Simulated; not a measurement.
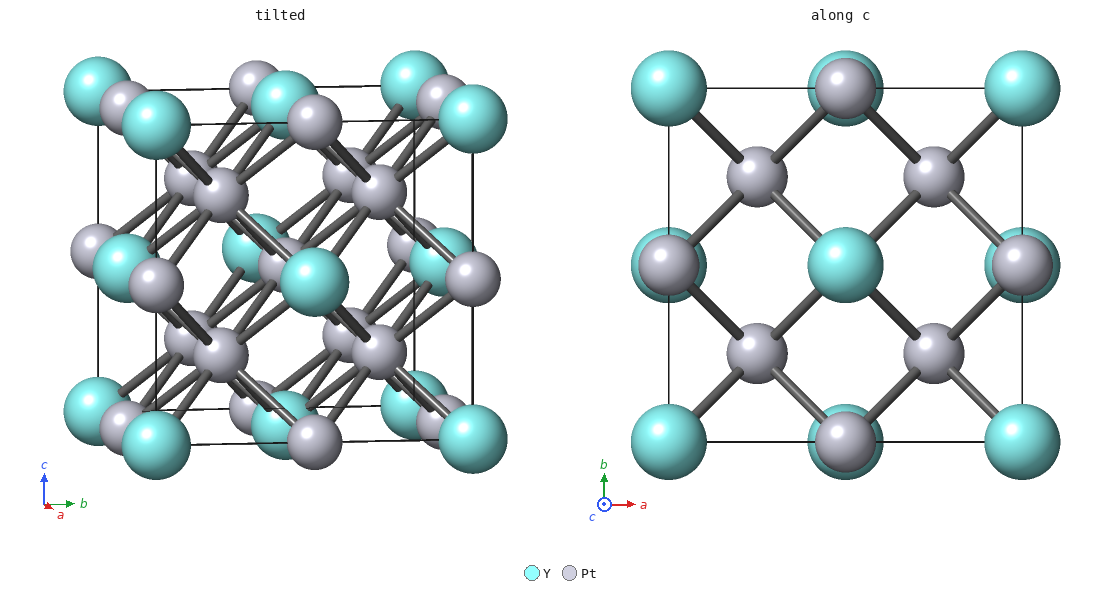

Ball-and-stick representation of a periodic structure, projected slightly off an axis and along the c axis. One conventional unit cell is framed, with atoms on its boundary repeated. Cell: a = 6.63 Å, b = 6.63 Å, c = 6.63 Å, α = 90.00°, β = 90.00°, γ = 90.00°.

The model was built from a structure type filled with these elements by a generator (whether the compound takes this form wasn't checked). Earlier steps of the study may have refined or changed the cell and positions. It was the input of a calculation with the program.

Question: State composition, symmetry and coordination.

Answer: The stoichiometry is YPt₃. It takes space group Fm-3m (No. 225) on a face-centred cubic lattice. Type of structure: D0₃ (BiF₃ or Fe₃Al type). With Z = 4, the cell contains 4 Y, 12 Pt. The coordination shell of Y holds eight Pt in a cubic arrangement at about 2.9 Å. Pt takes two kinds of site: 8c with four Y and four Pt in a cubic arrangement (about 2.9 Å to Y, 2.9 Å to Pt); 4b with eight Pt in a cubic arrangement at about 2.9 Å. The bonds build a three-dimensional framework.

Computational set-up: DFT PBE, scalar-relativistic, plane waves, PAW, wavefunction cutoff 420 eV, k-points about 0.14 Å⁻¹ apart, Gaussian smearing of 0.1 eV, no spin polarisation.

Question: Classify it as metallic or gapped, with the value.

Answer: No gap: in this calculation bands cross the Fermi level.

Question: How are the electrons shared out in a Bader analysis?

Answer: Y +1.74 e; Pt -0.66 to -0.42 e.

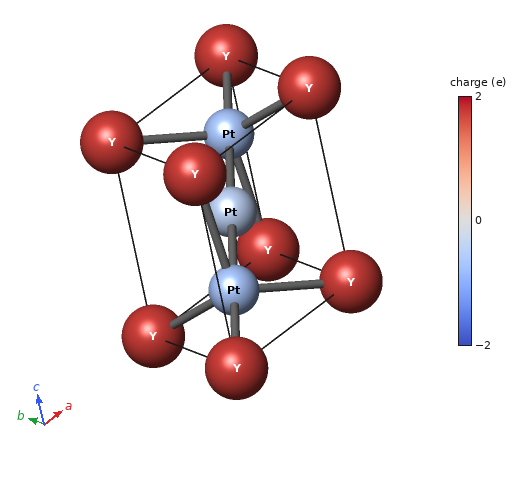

The atoms coloured by those charges. The run's cell of 4 atoms is drawn, so axes and origin can differ from the first picture.

Question: Is the structure relaxed at this level of theory?

Answer: Yes. All forces vanish to within 0.01 eV/Å. The pressure is 0.0 GPa, close to zero.

Time and hardware: the PBE single point behind this (4 atoms in its input) took 65 s on one thread of Arm Neoverse V1, with a peak memory of 0.58 GiB. The command was `dft run input.yaml --threads 1 --pin off --max-ram 2048MiB --backend cpu --events-out ev --progress --plain --runs-dir out`. The host was shared, so the time is rough. The program was a development build.
